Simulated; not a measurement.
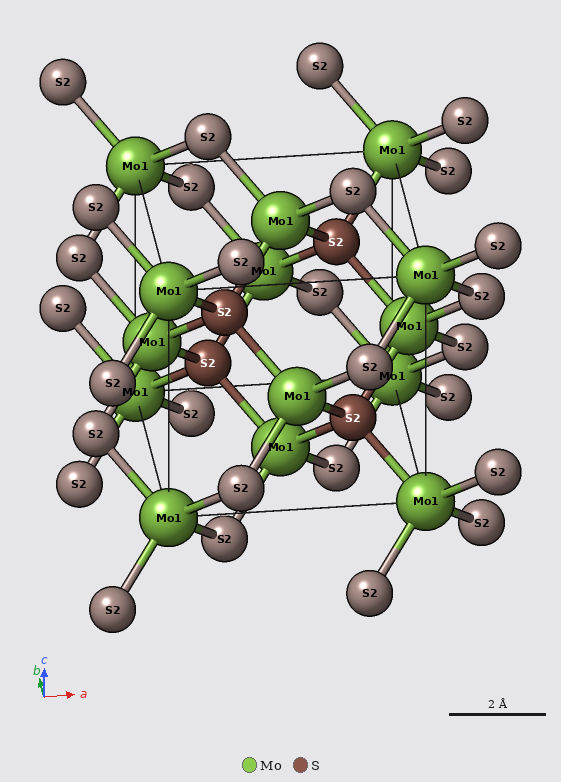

The structure as given in the input (ball-and-stick view of the cell 4 times as large as that of the calculation, set on its symmetry axes, seen at an oblique angle; neighbours outside the cell are drawn fainter; atoms are numbered from 1 in the order of the input). An atom can appear more than once, as a periodic image. Near neighbours in the periodic cell (some may lie outside the picture): Mo has 4 S at 2.35 Å; S has 4 Mo at 2.35 Å.

**Run report: MoS, single-point calculation**

MoS (2 atoms in the cell), computed with DFT r2SCAN, scalar-relativistic, plane waves, PAW, spin-polarised.

The structure was built on a prototype by a generator; it need not be a known phase. It belongs to a series of runs on one base structure; here: volume × 1.040. Figures and captions count atoms from 1; the log counts them from 0 in places.

**Log**
```
Engine: dft, aarch64-unknown-linux-gnu
Pseudopotentials: kind: paw
Pseudopotential: Mo, paw, valence charge 14, recommended cutoff 500 eV (meta_gga), Mo.paw
Pseudopotential: S, paw, valence charge 6, recommended cutoff 500 eV (meta_gga), S.paw
Functional definition: r2SCAN
  parameter k0 = 0.174
  parameter k1 = 0.065
  parameter a1 = 4.9479
  exchange = r2scan_x(k0 = k0, k1 = k1, a1 = a1)
  correlation = r2scan_c
Crystal: 2 atoms, lattice volume = 39.933 Å³
Basis set: ecut = 500 eV, 965 PW (Γ), exchange–correlation on 120×120×120 points (64 copies of the dense FFT grid, shifted against one another)
Bands: 15, of which v1, the nominal top of the filled ones, is band 10 counted from 1 (9 counted from 0)
Symmetry: 24 space group operations
Space group: F-43m (ITA 216), of the structure as read, at distance tolerance 3.4e-5 Å
Magnetic group: BNS 216.74 (UNI 1576), of the structure as read, at distance tolerance 3.4e-5 Å
k-points: 72 of 1728 (time reversal used)
Non-local potential: Mo, projectors of the file, l = 0: 3, l = 1: 2, l = 2: 2, l = 3: 1
Non-local potential: S, projectors of the file, l = 0: 2, l = 1: 2, l = 2: 2
PAW form: soft (Blöchl's): semilocal exchange-correlation on the pseudo side does not see the compensation charge
PAW frozen core: Mo, regenerated for the run's functional (the file was generated under x = pbe(κ = 0.804, μ = 0.2195149727645171), c = pbe(β = 0.06672455060314922))
PAW frozen core: S, regenerated for the run's functional (the file was generated under x = pbe(κ = 0.804, μ = 0.2195149727645171), c = pbe(β = 0.06672455060314922))
PAW one-centre angular grid: Mo, 590 points (default); XC on 160 Gauss nodes
PAW one-centre angular grid: S, 302 points (default); XC on 160 Gauss nodes
Initial density: superposition of atomic densities (chi_scale 0.1, normalization cell)
Starting moments: Σ|m| = 0.91 μB on 1 of 2 sites
Initial wavefunctions: pseudopotential atomic-orbital guess
Functional: x = r2scan, c = r2scan; τ floored in thin density (d = 2e-4 eV/Å³)
SCF iter   1: F=—  HF=-5874.113626 eV  |F-HF|=—  |Δ(HF+E_count)|=         —  Δρ=3.54e-2 (↑3.54e-2 ↓3.11e-2)  dr2=2.39e0  dr2_τ=3.31e-2  dr2_m=1.66e-2  M=0.800 μB ∫|m|=0.829 μB  β_m=1.00  ethr=3.10e-3  ⟨swp⟩=6.0  Hψ=12940  notcnv=0
Mixer restart at iter 1: flushing history
preconditioner: auto → Kerker (q_TF=auto, 2.431 Å⁻¹)  [metal: Δε(μ)=0.002 eV  Ē_g=9.850 eV  σ=0.050 eV  W_gap=0.02  n_scr=14 (ndim 8)  ℏωp=20.4 eV  f_vac=0.000  D(μ)=2.83/eV (n_scr^D=26)]
spin=Collinear: Kerker preconditioning applied to the charge; magnetization (m = ρ↑ − ρ↓) channel mixes plain (no charge-response kernel on spin).
SCF iter   2: F=—  HF=-5873.755482 eV  |F-HF|=—  |Δ(HF+E_count)|=   3.58e-1  Δρ=2.33e-2 (↑2.27e-2 ↓2.33e-2)  dr2=1.02e0  dr2_τ=5.40e-3  dr2_m=1.04e-2  M=0.896 μB ∫|m|=0.928 μB  β_m=0.50  ethr=3.10e-3  ⟨swp⟩=2.7  Hψ=4812  notcnv=0  defer=104  κ⁻¹=1.0e0(r=1)
SCF iter   3: F=—  HF=-5873.476988 eV  |F-HF|=—  |Δ(HF+E_count)|=   2.78e-1  Δρ=1.03e-2 (↑1.03e-2 ↓9.81e-3)  dr2=6.27e-2  dr2_τ=1.48e-3  dr2_m=1.16e-2  M=1.059 μB ∫|m|=1.101 μB  β_m=1.00  ethr=3.10e-3  ⟨swp⟩=2.8  Hψ=4124  notcnv=0  defer=104  κ⁻¹=4.5e-2(r=2)
SCF iter   4: F=—  HF=-5873.550294 eV  |F-HF|=—  |Δ(HF+E_count)|=         —  Δρ=7.59e-3 (↑7.59e-3 ↓6.73e-3)  dr2=2.67e-2  dr2_τ=1.49e-3  dr2_m=7.85e-3  M=1.238 μB ∫|m|=1.290 μB  β_m=1.00  ethr=3.13e-4  ⟨swp⟩=2.0  Hψ=3902  notcnv=0  defer=112
Mixer restart at iter 4: flushing history
SCF iter   5: F=—  HF=-5873.560440 eV  |F-HF|=—  |Δ(HF+E_count)|=   1.01e-2  Δρ=4.54e-3 (↑4.54e-3 ↓4.28e-3)  dr2=1.66e-2  dr2_τ=3.34e-4  dr2_m=7.88e-4  M=1.276 μB ∫|m|=1.344 μB  β_m=1.00  ethr=1.33e-4  ⟨swp⟩=1.6  Hψ=2429  notcnv=0  defer=112  κ⁻¹=1.0e0(r=1)
SCF iter   6: F=—  HF=-5873.562269 eV  |F-HF|=—  |Δ(HF+E_count)|=   1.83e-3  Δρ=2.59e-3 (↑2.15e-3 ↓2.59e-3)  dr2=5.91e-3  dr2_τ=9.05e-5  dr2_m=2.34e-4  M=1.293 μB ∫|m|=1.376 μB  β_m=1.00  ethr=8.31e-5  ⟨swp⟩=2.6  Hψ=3192  notcnv=0  defer=112  κ⁻¹=5.6e-2(r=2)
SCF iter   7: F=—  HF=-5873.566038 eV  |F-HF|=—  |Δ(HF+E_count)|=   3.77e-3  Δρ=1.27e-3 (↑9.43e-4 ↓1.27e-3)  dr2=9.12e-4  dr2_τ=3.16e-5  dr2_m=2.33e-4  M=1.250 μB ∫|m|=1.328 μB  β_m=1.00  ethr=2.95e-5  ⟨swp⟩=2.4  Hψ=3954  notcnv=0  defer=112  κ⁻¹=6.6e-3(r=3)
SCF iter   8: F=—  HF=-5873.565558 eV  |F-HF|=—  |Δ(HF+E_count)|=   4.80e-4  Δρ=7.76e-4 (↑7.76e-4 ↓6.61e-4)  dr2=3.20e-4  dr2_τ=1.86e-5  dr2_m=9.40e-5  M=1.235 μB ∫|m|=1.300 μB  β_m=1.00  ethr=4.56e-6  ⟨swp⟩=2.5  Hψ=3336  notcnv=0  defer=112  κ⁻¹=3.4e-3(r=4)
SCF iter   9: F=—  HF=-5873.565074 eV  |F-HF|=—  |Δ(HF+E_count)|=   4.84e-4  Δρ=4.25e-4 (↑4.16e-4 ↓4.25e-4)  dr2=1.23e-4  dr2_τ=6.58e-6  dr2_m=3.78e-5  M=1.249 μB ∫|m|=1.320 μB  β_m=1.00  ethr=1.60e-6  ⟨swp⟩=2.0  Hψ=3176  notcnv=0  defer=112  κ⁻¹=1.8e-3(r=5)
SCF iter  10: F=—  HF=-5873.565247 eV  |F-HF|=—  |Δ(HF+E_count)|=   1.73e-4  Δρ=1.56e-4 (↑1.56e-4 ↓1.40e-4)  dr2=2.70e-5  dr2_τ=5.78e-7  dr2_m=1.51e-6  M=1.249 μB ∫|m|=1.322 μB  β_m=1.00  ethr=6.17e-7  ⟨swp⟩=2.2  Hψ=3207  notcnv=0  defer=112  κ⁻¹=3.2e-4(r=6)
SCF iter  11: F=—  HF=-5873.565221 eV  |F-HF|=—  |Δ(HF+E_count)|=   2.59e-5  Δρ=9.70e-5 (↑9.70e-5 ↓8.45e-5)  dr2=6.30e-6  dr2_τ=2.89e-7  dr2_m=1.19e-6  M=1.249 μB ∫|m|=1.322 μB  β_m=1.00  ethr=1.35e-7  ⟨swp⟩=2.7  Hψ=3436  notcnv=0  defer=112  κ⁻¹=2.0e-4(r=7)
SCF iter  12: F=—  HF=-5873.565214 eV  |F-HF|=—  |Δ(HF+E_count)|=   6.37e-6  Δρ=5.50e-5 (↑4.76e-5 ↓5.50e-5)  dr2=2.24e-6  dr2_τ=7.10e-8  dr2_m=2.39e-7  M=1.247 μB ∫|m|=1.319 μB  β_m=1.00  ethr=3.15e-8  ⟨swp⟩=2.0  Hψ=3013  notcnv=0  defer=112  κ⁻¹=5.2e-5(r=8)
SCF iter  13: F=—  HF=-5873.565219 eV  |F-HF|=—  |Δ(HF+E_count)|=   4.97e-6  Δρ=4.32e-5 (↑3.17e-5 ↓4.32e-5)  dr2=8.57e-7  dr2_τ=5.64e-8  dr2_m=3.61e-7  M=1.247 μB ∫|m|=1.318 μB  β_m=1.00  ethr=1.12e-8  ⟨swp⟩=2.0  Hψ=3525  notcnv=0  defer=112  κ⁻¹=6.8e-6(r=8)
SCF iter  14: F=—  HF=-5873.565220 eV  |F-HF|=—  |Δ(HF+E_count)|=   6.87e-7  Δρ=2.02e-5 (↑2.02e-5 ↓1.41e-5)  dr2=1.87e-7  dr2_τ=7.98e-9  dr2_m=7.24e-8  M=1.247 μB ∫|m|=1.317 μB  β_m=1.00  ethr=4.28e-9  ⟨swp⟩=2.5  Hψ=3605  notcnv=0  defer=112  κ⁻¹=9.2e-6(r=8)
SCF iter  15: F=—  HF=-5873.565221 eV  |F-HF|=—  |Δ(HF+E_count)|=   7.86e-7  Δρ=1.04e-5 (↑1.04e-5 ↓8.17e-6)  dr2=5.23e-8  dr2_τ=1.77e-9  dr2_m=1.89e-8  M=1.247 μB ∫|m|=1.318 μB  β_m=1.00  ethr=9.33e-10  ⟨swp⟩=2.0  Hψ=3599  notcnv=0  defer=112  κ⁻¹=7.5e-6(r=8)
SCF iter  16: F=—  HF=-5873.565221 eV  |F-HF|=—  |Δ(HF+E_count)|=   3.92e-8  Δρ=5.59e-6 (↑4.73e-6 ↓5.59e-6)  dr2=1.74e-8  dr2_τ=7.79e-10  dr2_m=5.13e-9  M=1.247 μB ∫|m|=1.318 μB  β_m=1.00  ethr=2.61e-10  ⟨swp⟩=2.0  Hψ=3601  notcnv=0  defer=112  κ⁻¹=7.4e-6(r=8)
SCF iter  17: F=—  HF=-5873.565221 eV  |F-HF|=—  |Δ(HF+E_count)|=   1.09e-7  Δρ=3.91e-6 (↑3.91e-6 ↓2.83e-6)  dr2=1.06e-8  dr2_τ=2.65e-10  dr2_m=2.24e-9  M=1.247 μB ∫|m|=1.318 μB  β_m=1.00  ethr=8.69e-11  ⟨swp⟩=9.3  Hψ=13150  notcnv=0  κ⁻¹=7.2e-6(r=8)
SCF iter  18: F=—  HF=-5873.565221 eV  |F-HF|=—  |Δ(HF+E_count)|=   9.41e-9  Δρ=3.36e-6 (↑2.58e-6 ↓3.36e-6)  dr2=1.45e-9  dr2_τ=3.96e-10  dr2_m=2.83e-9  M=1.247 μB ∫|m|=1.318 μB  β_m=1.00  ethr=5.32e-11  ⟨swp⟩=7.1  Hψ=10481  notcnv=0  κ⁻¹=2.5e-5(r=8)
SCF iter  19: F=-5873.565221 eV  HF=-5873.565221 eV  |F-HF|=6.86e-9  |Δ(HF+E_count)|=   1.33e-8  Δρ=2.02e-6 (↑1.77e-6 ↓2.02e-6)  dr2=3.87e-10  dr2_τ=1.47e-10  dr2_m=1.14e-9  M=1.247 μB ∫|m|=1.318 μB  ethr=7.23e-12  ⟨swp⟩=6.2  Hψ=9374  notcnv=0
SCF 1 converged in 19 iterations: F = -5873.565221 eV  dr2 = 3.87e-10
  greatest PAW one-centre occupation: 0.997 electrons in one spin orbital (limit 2), on the Mo atom at site 0 (counted from 0), in its partial waves of l = 0
```

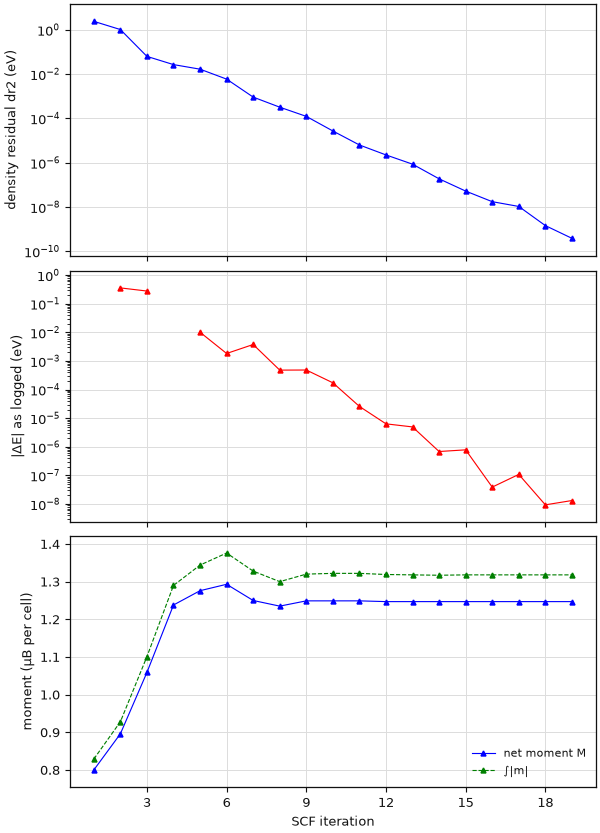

Convergence of the self-consistent field: density residual dr2, size of the energy change and magnetic moment against the SCF iteration. The residual falls at every step. The net moment goes from 0.8 to 1.2 μB per cell.

```
this state was not tested for a lower state beside it, because the mixer in use, unlike msr1, does not test its closes by its own steps (another_mixer; see scf.mixing.algorithm and scf.lower_state_search)
SCF converged after 19 iterations
Magnetization: 1.2466 μB (10.6233 up, 9.3767 down)
Absolute magnetization: 1.3181 μB (∫|ρ↑−ρ↓|, with the PAW one-centre terms)
Spin contamination: 0.0270 ħ² per cell (⟨S²⟩ above its minimum at these occupations)
Per-site moments (μB) at R_I (Å): [(0.8466122092654885, 0.9691405363913513), (0.0008814145051846177, 0.9691405363913513)]
Free energy (F): -5873.565221 eV
Harris-Foulkes:  -5873.565221 eV  (|F-HF|=6.86e-9)
Internal energy: -5873.563404 eV  (E = F + TS)
E sigma→0 (E₀):  -5873.564313 eV
Entropy (-TS):   -0.001817 eV (-0.908 meV/atom)
Fermi energy:    11.565389 eV
--- Per-component energies (eV) ---
  E_band       = -182.277373
  E_kinetic    = 549.152735
  E_local      = -1390.397255  (includes V_loc(G=0)·N_el)
  E_nonlocal   = 172.852731
  E_hartree    = 482.718094
  E_xc         = -269.395565
  E_vxc        = -349.390516  (∫ρ·V_xc dr)
  E_paw        = -3827.910139  (= ΣΔE_a)
  E_vpaw       = -151.215186  (= ΣTr[D̂ρ^β])
  E_aug_tail   = 0.000003  (compensation charges beyond the density's cutoff)
  E_vtau       = 21.284021  (kinetic-family band-sum trace: ∫τ·v_τ [+ j·A + Jᵃ·Aᵃ] dr)
  E_ewald      = -1590.253037
  E_core_change = -0.330970  (= ΣΔE_core)
  E_smearing   = -0.001817  (= −TS)
  E_closure    = 0.000000  (closes the sum)
  Σ components = -5873.565221   (vs F -5873.565221, Δ=0.00e0)
--- Forces (eV/Å), atoms counted from 1 ---
  atom   1  Mo     0.00000000    -0.00000000    -0.00000000
  atom   2  S     -0.00000000     0.00000000    -0.00000000
  max |Σ_I F_I| component: 1.01e-16 eV/Å
--- Stress (GPa, compression-positive) ---
       -4.697047       0.000000       0.000000
        0.000000      -4.697047      -0.000000
        0.000000      -0.000000      -4.697047
  P = ⅓ Tr σ = -4.6970 GPa (-46.970 kbar)
--- Band table (eV; the first three rows and the last of 144) ---
  k-point 0 ↑: bands = ["-51.8981", "-25.3605", "-25.3605", "-25.3605", "-4.1530", "5.5175", "5.5175", "5.5175", "9.8799", "9.8799", "13.0127", "15.6781", "15.6781", "15.6781", "19.5832"]
  k-point 1 ↑: bands = ["-51.8977", "-25.3667", "-25.3614", "-25.3614", "-4.1034", "5.4480", "5.5514", "5.5514", "9.8597", "9.8597", "13.2469", "15.4299", "15.6448", "15.6448", "19.2553"]
  k-point 2 ↑: bands = ["-51.8968", "-25.3835", "-25.3638", "-25.3638", "-3.9669", "5.2935", "5.6398", "5.6398", "9.8346", "9.8346", "13.6823", "14.9509", "15.4676", "15.4676", "18.5642"]
  k-point 71 ↓: bands = ["-51.0243", "-24.4485", "-24.4167", "-24.4003", "-3.1410", "5.5621", "6.0184", "6.9590", "9.7389", "10.9335", "12.6911", "13.0545", "14.5927", "18.9307", "20.2112"]
--- Löwdin populations: 2 sites ---
  site symbol       q [e]    m [muB]
     0     Mo     13.8122     1.2524
     1      S      5.9876    -0.0340
  spilling = 0.010011 (of n_electrons = 20.000000)
```

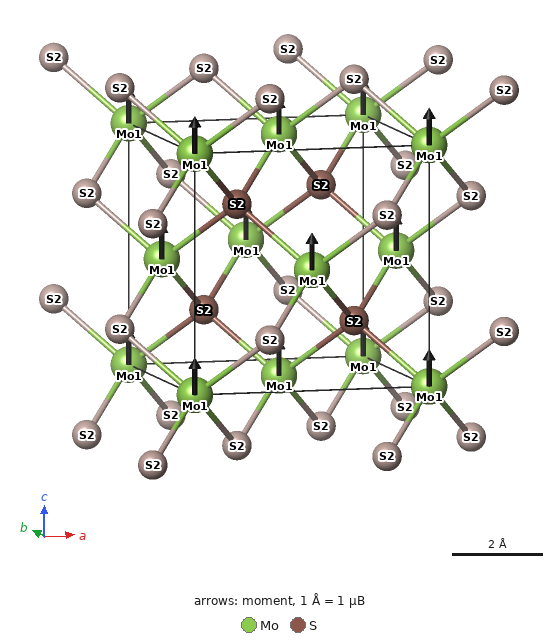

Magnetic moments of the sites as black arrows (ball-and-stick view of the cell 4 times as large as that of the calculation, set on its symmetry axes, seen slightly off an axis; neighbours outside the cell are drawn fainter; atoms are numbered from 1 in the order of the input); small moments hardly show. The run is collinear, so the axis drawn is arbitrary. Site moments: Mo1 (0.85 μB). They are counted near the atoms and needn't add up to the moment of the cell.

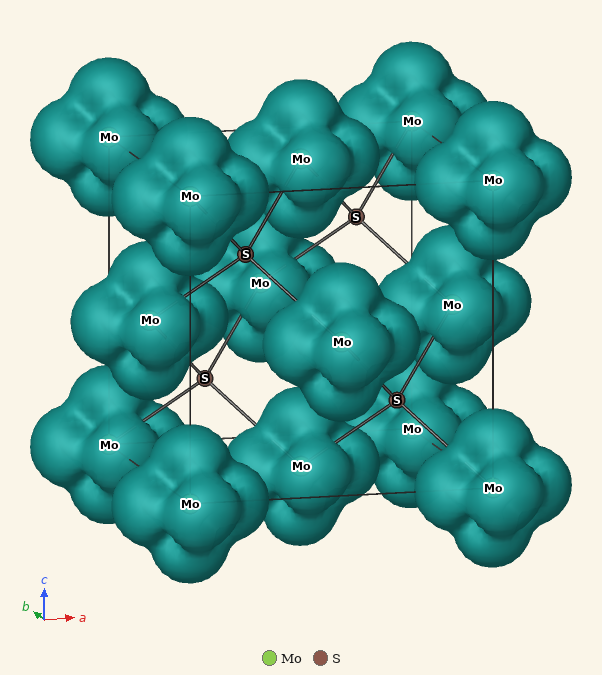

Isosurface of the spin density (up minus down) at +0.05 e/Å³ (teal), seen slightly off an axis. Sticks mark near contacts. The outline is the cell set on symmetry axes. The cell of the calculation (2 atoms) carries 1.2 μB net. In a PAW calculation such maps are meaningful between the atoms, not at the nuclei.

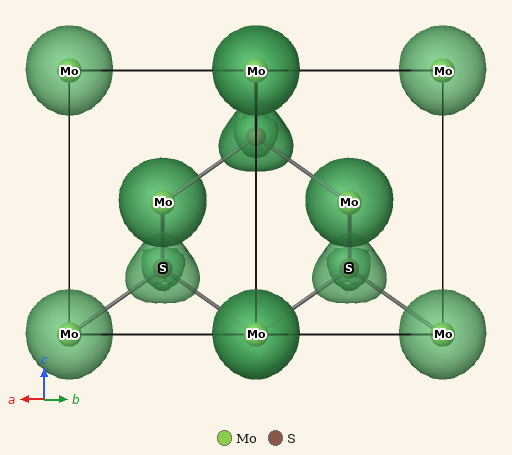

Isosurface of the valence pseudo-density at 1 e/Å³ (green), seen along [110]. Sticks mark near contacts. The outline is the cell set on symmetry axes. At this value the density breaks into separate islands; it holds about 55 % of the electrons treated as valence (semicore included). It is pinched off along the Mo–S (2.35 Å) contacts. On the grid the lowest density along these lines, outside the cores, is 0.66 e/Å³ (Mo–S, 2.35 Å).

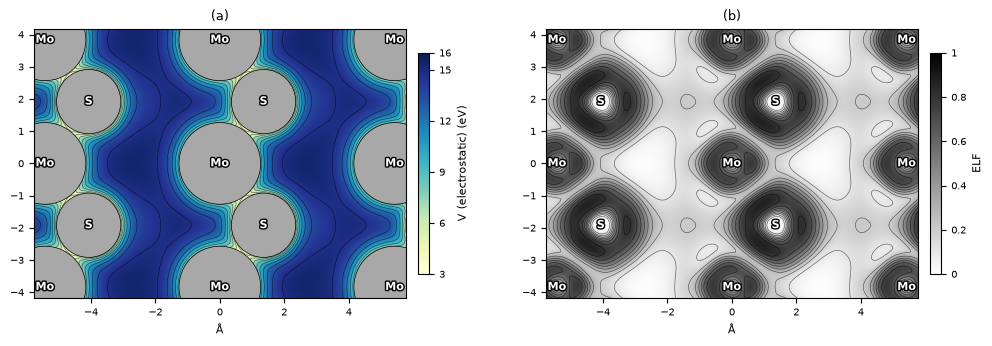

(a) electrostatic potential energy of an electron; (b) ELF on the (110) plane of the conventional cell. Grey discs, where drawn, cover atomic cores. The section cuts through Mo and S sites. Mo–S (2.35 Å): the ELF is about 0.45 at the midpoint. The strong features right at Mo lie inside the PAW spheres (semicore, d or f shells) and say nothing about bonding. Outside the cores the potential energy rises away from the atoms and is highest about 2.3 Å from the nearest atoms; outside the discs it spans about 12 eV, and its zero is arbitrary.

The run was set up as follows.

**The input**
```yaml
crystal:
  lattice:
    - [0.0, 2.7128899373, 2.7128899373]
    - [2.7128899373, 0.0, 2.7128899373]
    - [2.7128899373, 2.7128899373, 0.0]
  atoms:
    - { symbol: Mo, position: [0.0, 0.0, 0.0], spin: 0.91 }
    - { symbol: S, position: [0.25, 0.25, 0.25] }
basis:
  ecutwfc: 500
  ecutrho_ratio: 4
kpoints:
  mp_grid: { grid: [12, 12, 12] }
hamiltonian:
  xc: r2scan
scf:
  occupations: { method: gaussian, width: 0.05 }
output:
  forces: true
  stress: true
  eigenvalues: true
  populations: true
  write_density: true
  write_potential: true
  elf: true
  volumetric_format: npy
magnetization:
  spin_polarized: true
```

Launch command:
```bash
dft run input.yaml --threads 2 --pin off --max-ram 2662MiB --backend cpu --events-out ev --progress --plain --runs-dir out
```

**Summary**

| quantity | value |
| --- | --- |
| outcome | converged |
| space group (tolerance 0.01 Å) | F-43m (216) |
| electrons treated | 20 |
| free energy | −5873.5652 eV |
| Fermi energy | 11.565 eV |
| gap on the k-point mesh | none (metallic) |
| net moment of the cell | 1.25 μB |
| integrated absolute moment | 1.32 μB |
| pressure | −4.70 GPa |
| largest force (length of the vector) | under 0.001 eV/Å |
| hardware | 2 threads of Arm Neoverse V2, 24 GiB of memory available, shared host |
| wall time | 18 s (CPU time 35 s) |
| peak memory | 0.53 GiB |

Warnings of the run: no lower state was ruled out.
